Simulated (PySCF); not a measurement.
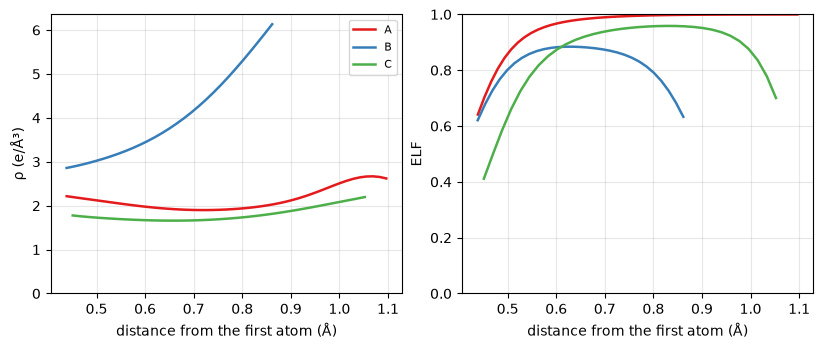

Figure. C3H6O (charge +1, doublet). Electron density and electron localisation function along straight lines between neighbouring atoms. The curves leave out the atomic cores.

Geometry: PBE0-D3(BJ)/def2-SVP.

All numbers below come from DFT single point, gas phase, functional wB97X (PySCF).

Input file:

```
{"job": {"kind": "sp", "xc": "wB97X", "basis": "ma-def2-TZVP", "d3": "d3bj", "grid": 2}, "charge": 1, "multiplicity": 2}
C     -1.246322     0.427870    -0.165330
C     -0.087505    -0.285269     0.473712
C      1.302472    -0.242095    -0.097546
O     -0.280593    -0.918409     1.485699
H     -1.451379    -0.114960    -1.105479
H     -0.915388     1.450474    -0.406322
H     -2.132805     0.425850     0.479995
H      1.656555     0.793977     0.049379
H      1.971495    -0.951769     0.403404
H      1.223229    -0.444151    -1.177539
```

Launched as:

```sh
OMP_NUM_THREADS=1 python redox_run.py task.json out
```

**Which curve belongs to which contact (C–C, C–H and C–O)? The first atom named is at distance zero.**

Curve A: C–H (1.10 Å): ρ at the midpoint is about 2 e/Å³; the ELF climbs to about 1 towards the hydrogen, as it does in any bond to H; a covalent bond by its length. Curve B: C–O (1.21 Å): ρ is about 3.5 e/Å³ halfway; the ELF peaks at about 0.90 between the atoms; a multiple bond. Curve C: C–C (1.50 Å): the density is about 1.7 e/Å³ at the midpoint; the ELF peaks at about 0.95 between the atoms; a shared electron pair.

Run time: the PySCF run behind this (10 atoms in its input) took 28 s (wall time) on one thread of Arm Neoverse N1, with a peak memory of 0.65 GiB. The host was shared, so the time is rough.
